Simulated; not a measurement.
System: AlInAs$_{2}$ (ordered alloy on zincblende lattice), space group P-4m2, 4 atoms in the cell, relaxed with r2SCAN; a = 4.161 Å, c = 5.889 Å (tetragonal axes). Starting point: PBE, built-in PAW set, no spin polarisation, no spin-orbit coupling, 4×4×2 k mesh, 420 eV cutoff, fixed occupations. Many-body step: G0W0 with empty bands 304, screening cutoff 120 eV and frequency treatment contour deformation.

In PBE the smallest gap over these k points is 0.67 eV, with direct gaps of 0.67 eV at Γ, 1.80 eV at R and 3.16 eV at Z.

Question: What does G0W0 give?

Answer: Over the k points that were corrected, the smallest gap goes from 0.67 eV in PBE (direct at Γ) to 1.31 eV in G0W0 (direct at Γ), a change of +0.64 eV (+95 %). Counted from the valence top, the lowest empty level moves by +0.64 eV at Γ, +0.53 eV at R and +0.44 eV at Z; over the 6 points that were corrected the shifts run from +0.32 to +0.64 eV: a spread of 0.32 eV on a mean of 0.49 eV, so one scissor shift doesn't describe this level. Only two empty levels a point were corrected, so a higher one could drop under them. Down to 2.2 eV under the top, the filled levels drop by about 0.04 eV more for each eV of depth, so the valence band is stretched by about 4 %.

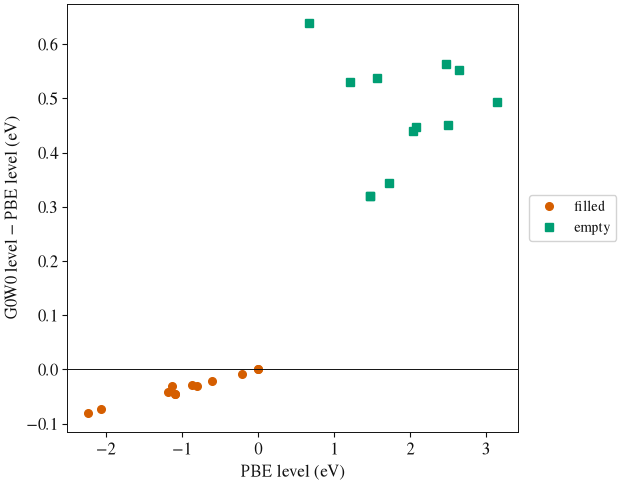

Change of each level from PBE to G0W0 against its PBE energy, both sets counted from their own valence top.

| k point | PBE direct gap (eV) | G0W0 direct gap (eV) |
| --- | --- | --- |
| Γ | 0.67 | 1.31 |
| R | 1.80 | 2.36 |
| Z | 3.16 | 3.66 |

The k mesh is coarse (spacing up to 0.53 Å⁻¹), so the values aren't converged. The filled d shell of In makes such GW gaps lie low. The GW screening of so narrow a gap isn't settled on this k mesh. Spin-orbit coupling is left out, which matters for In and As. The cell was built by a generator and needn't be a form met in nature. Bands, cutoffs and mesh are finite, so these values aren't at the basis limit.

The run behind this (4 atoms in its input) took 2.9 min of wall time on 2 threads of Arm Neoverse V1. The command was `dft run input.yaml --threads 2 --pin off --max-ram 2211MiB --backend cpu --events-out ev --progress --plain --runs-dir out`. The host was shared, so the time is rough. The program was a development build.
